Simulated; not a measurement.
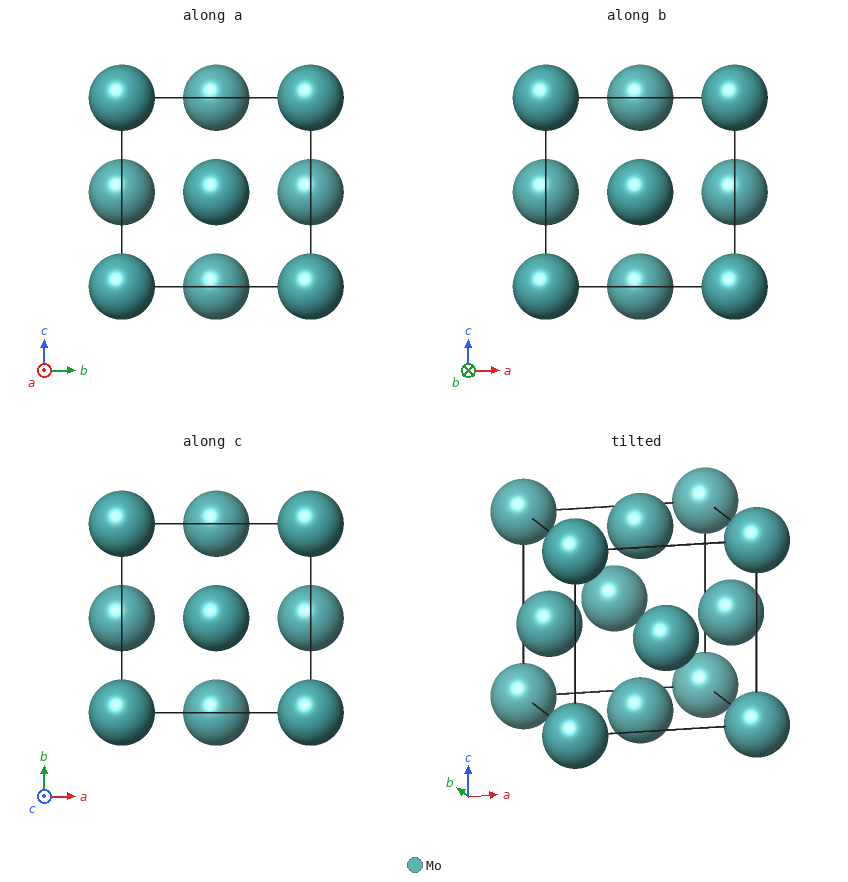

Spheres-only representation of a periodic structure, projected along the a axis, along the b axis, along the c axis and slightly off an axis. The parallelepiped is the conventional unit cell.

Lattice parameters: a = 3.936 Å, b = 3.936 Å, c = 3.936 Å, α = 90.00°, β = 90.00°, γ = 90.00°.

From the views, write a table of Wyckoff sites.

Answer. Space group Fm-3m (No. 225).
| atom | site | x | y | z |
| --- | --- | --- | --- | --- |
| Mo | 4a | 0.0000 | 0.0000 | 0.0000 |

Origin of the cell: a structure type filled with this element by a generator (whether the element takes this form wasn't checked). Cell shown after relaxation with the program, DFT, LDA (PW92), plane waves (420 eV) with PAW, scalar-relativistic.

Time and hardware: the run behind this took 3.1 s of wall time on 2 threads of Arm Neoverse V1. The host was shared with other jobs. The program was a development build.
